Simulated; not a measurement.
## Electronic structure of Al₂InAs₃ in real space

Input file:

```
crystal:
  lattice:
    - [-2.0330364374, 2.0330364374, 8.6477194161]
    - [2.0330364374, -2.0330364374, 8.6477194161]
    - [2.0330364374, 2.0330364374, -8.6477194161]
  atoms:
    - { symbol: Al, position: [0.8292790205, 0.8292790205, 0.0] }
    - { symbol: Al, position: [0.1707209795, 0.1707209795, 0.0] }
    - { symbol: In, position: [0.5, 0.5, 0.0] }
    - { symbol: As, position: [0.407179375, 0.907179375, 0.5] }
    - { symbol: As, position: [0.092820625, 0.592820625, 0.5] }
    - { symbol: As, position: [0.75, 0.25, 0.5] }
basis:
  ecutwfc: 420
kpoints:
  mp_grid: { grid: [10, 10, 10] }
hamiltonian:
  xc: pbe
scf:
  occupations: { method: gaussian, width: 0.02 }
output:
  forces: true
  stress: true
  eigenvalues: true
  write_density: true
  write_potential: true
  elf: true
  volumetric_format: npy
relax:
  adjacent_minimum: "off"
  f_tol: 0.01
  max_steps: 30
  cell: { stress_tol: 0.1, fix: [volume] }
```

Command:

```sh
dft run input.yaml --threads 4 --pin off --max-ram 8192MiB --backend cpu --events-out ev --progress --plain --runs-dir out
```

Below, planes, directions and counts refer to the conventional cell (a = 4.07 Å, b = 4.07 Å, c = 17.29 Å, α = 90.00°, β = 90.00°, γ = 90.00°).

Space group I-4m2; a structure generated by program, which may or may not match a known phase; changed on purpose from its base cell (volume × 0.94, shape and atoms relaxed); computed pressure about 4 GPa in this cell.

Theory: DFT PBE, scalar-relativistic, plane waves, PAW.

The density is the valence pseudo-density of a PAW calculation; it isn't the true density close to the nuclei.

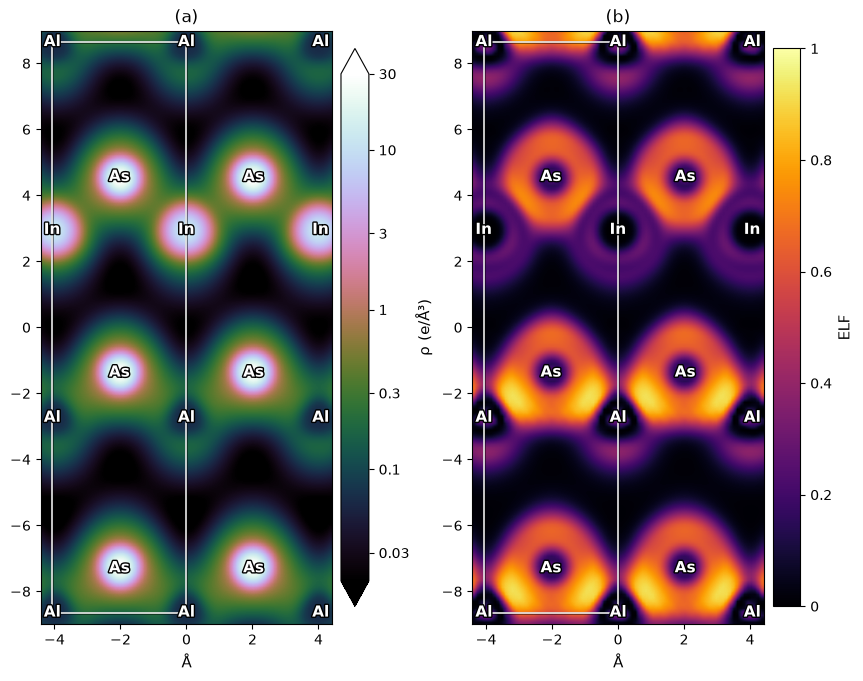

Figure 1. (a) valence pseudo-density; (b) ELF on the (100) plane of the conventional cell.

**Interpret the plot.**

- The section cuts through Al, In and As sites.
- Al–As (2.44 Å): ρ is about 0.49 e/Å³ halfway; the ELF peaks at about 0.90 between the atoms, as expected for a covalent bond.
- In–As (2.59 Å): ρ is about 0.44 e/Å³ halfway; the ELF is about 0.55 at the midpoint.
- Between the atoms the lowest density in this plane is 0.01 e/Å³.

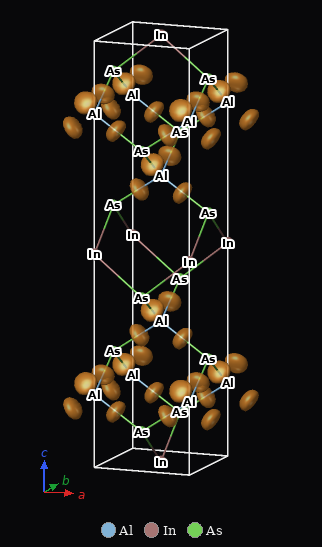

Figure 2. Isosurface of the electron localisation function at 0.85 (orange), seen slightly off an axis. Only the valence region is drawn (cores and ρ < 0.01 e/Å³ removed). Sticks mark near contacts.

**Where are the electrons localised?**

The surface consists of 16 regions between bonded Al–As atoms (shared pairs), counted in one cell of 12 atoms. Any copies at cell faces, edges or corners count once.

**Does the calculation give a band gap?**

It is gapped, with a Kohn–Sham gap of 1.2 eV on the k-point mesh (the band edges may lie off the mesh, which would make the gap smaller).

A run of the PBE fixed-volume relaxation behind this (6 atoms in its input) took 58 s of wall time on 4 threads of Arm Neoverse V2, with a peak memory of 0.77 GiB. The host was shared with other jobs. The program was a development build.
